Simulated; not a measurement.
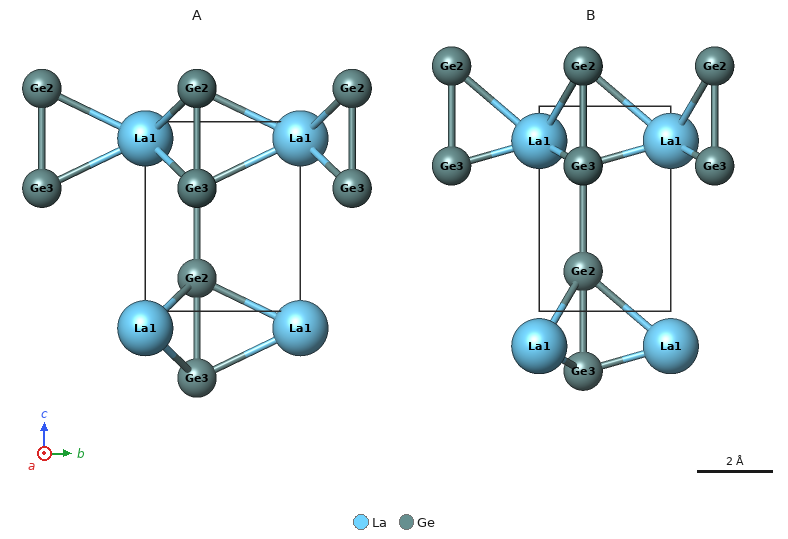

Two geometries of solid LaGe2 (a generated structure, set up in P3m1) (coarse preliminary run), drawn at one scale. One is the start of a relaxation, the other its converged end. A ball-and-stick model of the cell of the calculation, seen along the a axis.

Method: DFT PBE, scalar-relativistic, plane waves, PAW. Set-up: plane-wave cutoff 420 eV; k-point mesh 6 × 6 × 4; occupations gaussian; smearing width 0.1 eV; no spin polarisation; cell and atoms relaxed; force threshold 0.04 eV/Å; at most 70 steps.

### Which of the two is the end point?

Structure A is the relaxed one. The largest move relative to the cell is that of La1, 0.42 Å along +c. Largest moves by element: La 0.42 Å, Ge 0.31 Å. Cell: a = b 4.103 → 4.839 Å (+17.9 %), c 5.545 → 5.128 Å (−7.5 %). Volume +28.6 %. Some distances before and after: La1–Ge3 2.463 → 3.101 Å, Ge2–Ge3 2.849 → 2.433 Å, La1–Ge2 3.114 → 3.102 Å. Among the angles between lasting bonds that change: La1–Ge2–La1 82.4° → 102.5°, Ge2–La1–Ge2 82.4° → 102.5°, La1–Ge2–Ge3 130.5° → 115.7°. The space group (tolerance 0.01 Å) goes from P3m1 (No. 156) to P-6m2 (No. 187). After 8 accepted moves (10 points after the start) the energy has fallen by 1157 meV per atom. Largest force component: 4.5 eV/Å at the start, 0.0014 eV/Å at the end. The pressure goes from 21.32 to 0.01 GPa. At 2 points the geometry stayed and the basis and grid were re-selected for the new cell (energy shift of 16.2 meV per atom at most each time).

The PBE cell relaxation behind this (3 atoms in its input) needed 73 s on one thread of Arm Neoverse V2, with a peak memory of 0.37 GiB. Command: `dft run input.yaml --threads 1 --pin off --max-ram 2560MiB --backend cpu --events-out ev --progress --plain --runs-dir out`. The host was shared with other jobs. The program was a development build.
